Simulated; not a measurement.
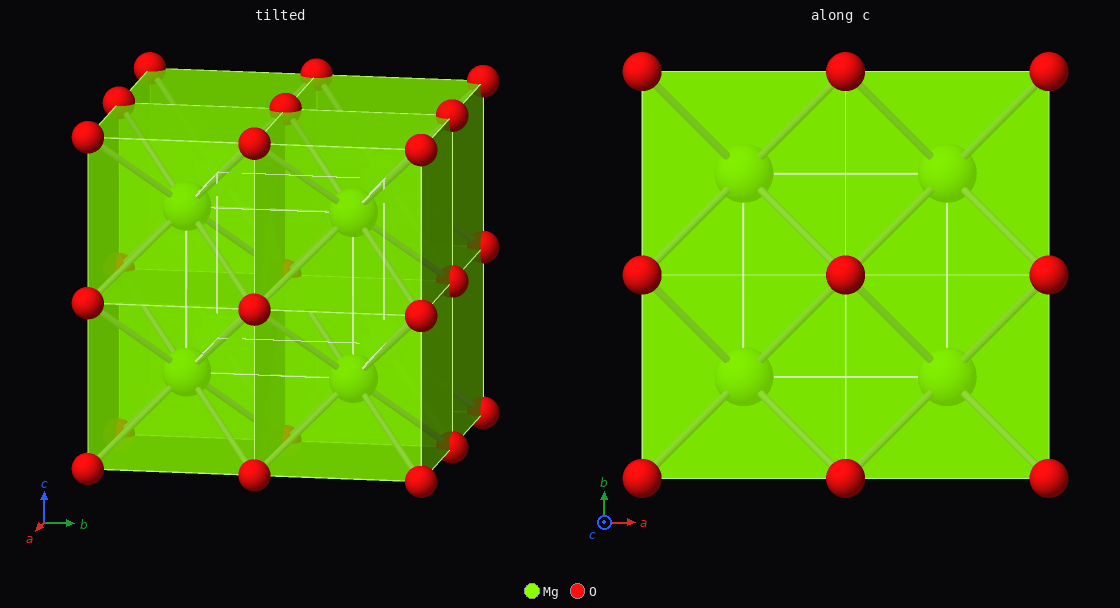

Drawn in the polyhedral manner and seen slightly off an axis and along the c axis. The conventional unit cell is outlined; an atom on or near a face, edge or corner is repeated at each equivalent position. A few atoms beyond the faces are included.

MgO, caesium chloride (CsCl, B2) type, space group Pm-3m (No. 221), a = 2.623 Å, b = 2.623 Å, c = 2.623 Å, α = 90.00°, β = 90.00°, γ = 90.00°. It derives from a structure type filled with these elements by a generator (whether the compound takes this form wasn't checked). Earlier steps of the study may have refined or changed the cell and positions. It was run through an electronic-structure code as a DFT input.

This one geometry was computed with an electronic-structure code (DFT, plane waves, PAW) at six levels of theory: LDA, HSE06, LC-wPBE, r2SCAN, dielectric-dependent PBE0 (fraction 1/eps_inf of PBE) and PBE0. It was relaxed beforehand with r2SCAN.

Which level gives the highest pressure at this volume, and what does that say about its equilibrium volume?

Highest: r2SCAN (0.0 GPa), which points to the largest equilibrium volume. Lowest, with the smallest volume: LDA (-4.4 GPa). Levels within 0.5 GPa of each other can't be told apart.

How does the band gap change with the level of theory?

LDA: a gap of 2.57 eV, indirect; r2SCAN: a gap of 3.49 eV, indirect; HSE06: a gap of 4.20 eV, indirect; PBE0: a gap of 4.94 eV, indirect; dielectric-dependent PBE0 (fraction 1/eps_inf of PBE): a gap of 5.12 eV, indirect; LC-wPBE: a gap of 9.80 eV, indirect.

Collect the results in a table.

| level | cutoff (eV) | k-mesh of the run's cell | gap (eV) | pressure (GPa) |
| --- | --- | --- | --- | --- |
| LDA | 420 | 10×10×10 | 2.57 | -4.4 |
| HSE06 | 420 | 6×6×6 | 4.20 | -0.8 |
| LC-wPBE | 420 | 6×6×6 | 9.80 | -1.4 |
| r2SCAN | 500 | 10×10×10 | 3.49 | 0.0 |
| dielectric-dependent PBE0 (fraction 1/eps_inf of PBE) | 420 | 6×6×6 | 5.12 | -1.1 |
| PBE0 | 420 | 6×6×6 | 4.94 | -0.6 |

Gaps are taken on the k-mesh, the band path or extra points of each run.

Timing: 6 timed runs behind this (inputs of 2 atoms) took 0.48 to 12 s of wall time each (median 6.5 s), on 2 threads of Intel Xeon 6975P-C (Granite Rapids). For example: LDA single point, 0.48 s; r2SCAN single point, 0.84 s; LC-wPBE single point, 6.2 s; PBE0 single point, 6.9 s; HSE06 single point, 9.2 s. Launch command: `dft run input.yaml --threads 2 --pin off --max-ram 2211MiB --backend cpu --events-out ev --progress --plain --runs-dir out`. This isn't a like-for-like benchmark. The hosts were shared, so the times are rough. The program was a development build.
